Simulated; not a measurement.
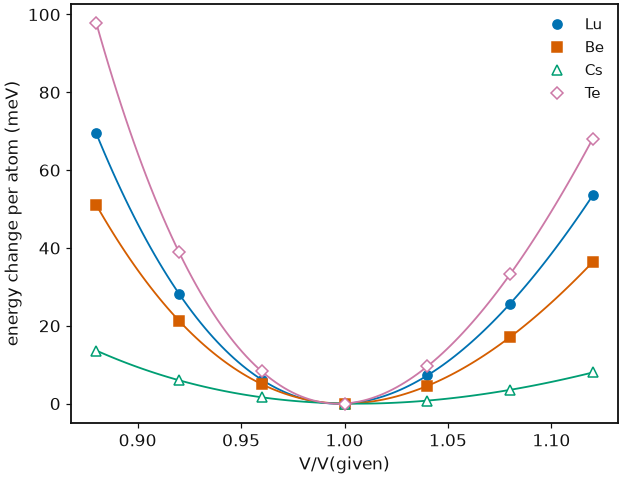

Plotted: energy change per atom against V/V(given), with one curve for each element, for Be, Cs, Lu and Te (all in space group P6/mmm (No. 191)).

Method: plane-wave DFT, scalar-relativistic PAW made under PBE with cores redone for the functional, no dispersion; the given relaxed cell is scaled uniformly, energy at zero smearing counts from the unscaled cell, pressure at the given Fermi-Dirac smearing is positive in compression. Level: LDA, no spin polarisation.

- wave cutoff: 420 eV
- smearing width: 0.1 eV

Settings that differ: Lu: k mesh 8×8×11; Be: k mesh 12×12×16; Cs: k mesh 5×5×7; Te: k mesh 8×8×11; V(given) differs: Lu 25.73 Å³/atom, Be 7.68 Å³/atom, Cs 96.09 Å³/atom, Te 27.06 Å³/atom.

Tabulate the plotted points.

Lu:
```json
{"V/V(given)": "0.88", "energy change per atom (meV)": "69.44"}
{"V/V(given)": "0.92", "energy change per atom (meV)": "28.22"}
{"V/V(given)": "0.96", "energy change per atom (meV)": "6.14"}
{"V/V(given)": "1.00", "energy change per atom (meV)": "0.00"}
{"V/V(given)": "1.04", "energy change per atom (meV)": "7.21"}
{"V/V(given)": "1.08", "energy change per atom (meV)": "25.64"}
{"V/V(given)": "1.12", "energy change per atom (meV)": "53.51"}
```

Be:
```json
{"V/V(given)": "0.88", "energy change per atom (meV)": "51.06"}
{"V/V(given)": "0.92", "energy change per atom (meV)": "21.29"}
{"V/V(given)": "0.96", "energy change per atom (meV)": "4.99"}
{"V/V(given)": "1.00", "energy change per atom (meV)": "0.00"}
{"V/V(given)": "1.04", "energy change per atom (meV)": "4.53"}
{"V/V(given)": "1.08", "energy change per atom (meV)": "17.08"}
{"V/V(given)": "1.12", "energy change per atom (meV)": "36.38"}
```

Cs:
```json
{"V/V(given)": "0.88", "energy change per atom (meV)": "13.63"}
{"V/V(given)": "0.92", "energy change per atom (meV)": "5.99"}
{"V/V(given)": "0.96", "energy change per atom (meV)": "1.61"}
{"V/V(given)": "1.00", "energy change per atom (meV)": "0.00"}
{"V/V(given)": "1.04", "energy change per atom (meV)": "0.76"}
{"V/V(given)": "1.08", "energy change per atom (meV)": "3.52"}
{"V/V(given)": "1.12", "energy change per atom (meV)": "7.99"}
```

Te:
```json
{"V/V(given)": "0.88", "energy change per atom (meV)": "97.83"}
{"V/V(given)": "0.92", "energy change per atom (meV)": "38.92"}
{"V/V(given)": "0.96", "energy change per atom (meV)": "8.25"}
{"V/V(given)": "1.00", "energy change per atom (meV)": "0.00"}
{"V/V(given)": "1.04", "energy change per atom (meV)": "9.54"}
{"V/V(given)": "1.08", "energy change per atom (meV)": "33.21"}
{"V/V(given)": "1.12", "energy change per atom (meV)": "68.08"}
```

Run times: 28 timed runs behind this (inputs of 3 atoms) took 1 to 8.4 s of wall time each (median 3.1 s), on 2 threads of various Intel Xeon processors (where recorded). Some hosts were shared, so the times are rough. The program was a development build.
